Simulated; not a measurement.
Be$_{16}$H: nudged elastic band (part 3 of 3)

Continued. System: Be$_{16}$H (defect cell, 17 atoms in the cell). Method: DFT PBE, scalar-relativistic, plane waves, PAW, no spin polarisation; cutoff 420 eV, 4×4×3 k-mesh, Fermi–Dirac smearing of 0.15 eV. It belongs to a series of runs on one base structure; here: band between the two ends.

Geometry of the input (Å; fractional positions):
```
-2.2900  -3.9664  0.0000
3.4350  -1.9832  0.0000
0.0000  0.0000  7.1769
Be 0.7503  0.5001  -0.0048
Be 0.4785  0.3192  0.2506
Be 0.7502  0.5008  0.5050
Be 0.4997  0.3331  0.7516
Be 0.5002  -0.0007  0.0026
Be 0.2503  0.8213  0.2532
Be 0.4987  -0.0004  0.5037
Be 0.2503  0.8322  0.7531
Be 0.2503  0.4989  0.0009
Be 0.0220  0.3192  0.2506
Be 0.2502  0.4988  0.5042
Be 0.0008  0.3331  0.7516
Be 0.0005  -0.0007  0.0026
Be 0.7503  0.8664  0.2516
Be 0.0018  -0.0004  0.5037
Be 0.7503  0.8359  0.7523
H  0.7502  0.5020  0.2791
```

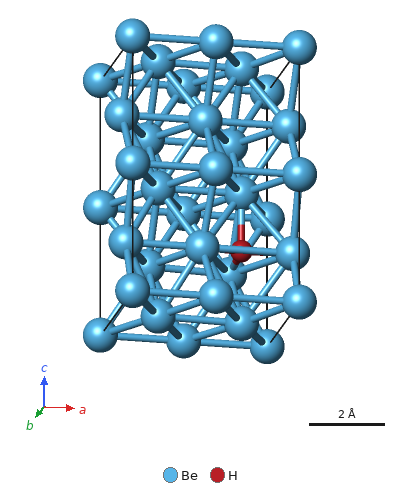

**Figure 1.** The structure as given in the input (ball-and-stick view of the cell of the calculation, seen at an oblique angle).

The last band as extended XYZ, continued:
```
17
Lattice="-2.2900 -3.9664 0.0000 3.4350 -1.9832 0.0000 0.0000 0.0000 7.1769" Properties=species:S:1:pos:R:3:forces:R:3 image=2 energy=-1498.23106
Be    0.0493   -3.9601   -0.0224   -0.0007  -0.0079   0.0076
Be    0.1033   -2.6322    1.7694    0.0110   0.0293  -0.0413
Be    0.0887   -3.9891    3.6148    0.0339  -0.0087   0.0191
Be    0.0703   -2.6418    5.3839    0.0010  -0.0041  -0.0018
Be   -1.0787   -1.9784    0.0050    0.0007   0.0006  -0.0147
Be    2.3460   -2.6332    1.7898   -0.0098  -0.0318  -0.0062
Be   -1.0832   -1.9480    3.6211    0.0125   0.0400   0.0082
Be    2.3441   -2.6391    5.4091   -0.0015  -0.0035  -0.0186
Be    1.2202   -1.9915   -0.0196    0.0033  -0.0052  -0.0008
Be    1.1979   -0.7103    1.7622    0.0310   0.0299   0.0167
Be    1.2243   -1.9893    3.5989   -0.0095  -0.0071  -0.0037
Be    1.2103   -0.6685    5.3830   -0.0032  -0.0087   0.0032
Be    0.0598   -0.0037    0.0002   -0.0046  -0.0119   0.0004
Be    1.1803   -4.6197    1.7690   -0.0213   0.0270  -0.0184
Be    0.0352   -0.0302    3.6190   -0.0326   0.0011   0.0142
Be    1.2250   -4.6383    5.4062   -0.0014  -0.0033  -0.0001
H    -1.0679   -3.2805    2.6803   -0.0089  -0.0357   0.0362
17
Lattice="-2.2900 -3.9664 0.0000 3.4350 -1.9832 0.0000 0.0000 0.0000 7.1769" Properties=species:S:1:pos:R:3:forces:R:3 image=3 energy=-1498.05287
Be    0.0255   -3.9720   -0.0065   -0.0032  -0.0025   0.0052
Be    0.0705   -2.6397    1.7209   -0.0106   0.0136  -0.0125
Be    0.0767   -4.0810    3.6240   -0.0018   0.0038   0.0177
Be    0.0366   -2.6383    5.4122   -0.0025  -0.0009  -0.0044
Be   -1.1142   -1.9771    0.0072   -0.0058  -0.0024  -0.0057
Be    2.3079   -2.6298    1.7851   -0.0058  -0.0045  -0.0030
Be   -1.2067   -1.8799    3.6351   -0.0046   0.0039  -0.0016
Be    2.3207   -2.6346    5.3891   -0.0058  -0.0010  -0.0033
Be    1.1956   -1.9842   -0.0289   -0.0012   0.0000  -0.0048
Be    1.1453   -0.7080    1.7547    0.0011   0.0001   0.0047
Be    1.2267   -1.9324    3.5925   -0.0056   0.0001  -0.0066
Be    1.1779   -0.6689    5.3885   -0.0039  -0.0034   0.0003
Be    0.0316   -0.0067   -0.0128   -0.0015  -0.0027   0.0016
Be    1.1365   -4.6456    1.7608    0.0026  -0.0051   0.0027
Be    0.0370   -0.0539    3.5940   -0.0060  -0.0001  -0.0022
Be    1.1849   -4.6393    5.3983    0.0005  -0.0057   0.0011
H    -0.5262   -2.9452    2.9913    0.0542   0.0070   0.0108
17
Lattice="-2.2900 -3.9664 0.0000 3.4350 -1.9832 0.0000 0.0000 0.0000 7.1769" Properties=species:S:1:pos:R:3:forces:R:3 image=4 energy=-1498.39725
Be   -0.0040   -3.9710   -0.0103    0.0003  -0.0009   0.0061
Be   -0.0055   -2.6452    1.7603    0.0023  -0.0012  -0.0017
Be   -0.0051   -4.0837    3.5854   -0.0006   0.0001   0.0008
Be   -0.0041   -2.6468    5.4180   -0.0003   0.0033   0.0025
Be   -1.1572   -1.9805   -0.0151    0.0016  -0.0008   0.0033
Be    2.2916   -2.6410    1.7695    0.0046   0.0021   0.0015
Be   -1.2628   -1.9197    3.5790    0.0002   0.0008   0.0034
Be    2.2887   -2.6480    5.3665    0.0004   0.0032  -0.0066
Be    1.1438   -1.9839   -0.0104   -0.0034   0.0002   0.0064
Be    1.1461   -0.6658    1.7657   -0.0005  -0.0016   0.0012
Be    1.2402   -1.9261    3.5855    0.0011  -0.0035   0.0008
Be    1.1448   -0.6656    5.3779    0.0033  -0.0015  -0.0027
Be    0.0008   -0.0048   -0.0205   -0.0096   0.0041  -0.0027
Be    1.1395   -4.6369    1.7695   -0.0013  -0.0044   0.0010
Be    0.0380   -0.0263    3.5678    0.0018  -0.0016   0.0042
Be    1.1431   -4.6319    5.3664    0.0009   0.0023  -0.0056
H    -0.0105   -2.6424    3.3862   -0.0008  -0.0004  -0.0118
```

Key numbers:

```tsv
quantity	value
outcome	converged
highest image above the start	0.360 eV
highest image above the end	0.360 eV
electrons treated	33
wall time	5.5 min
peak memory	0.61 GiB
```

Hardware: one thread of AMD EPYC 7R13 (Zen 3). The host was shared with other jobs. The program was a development build.
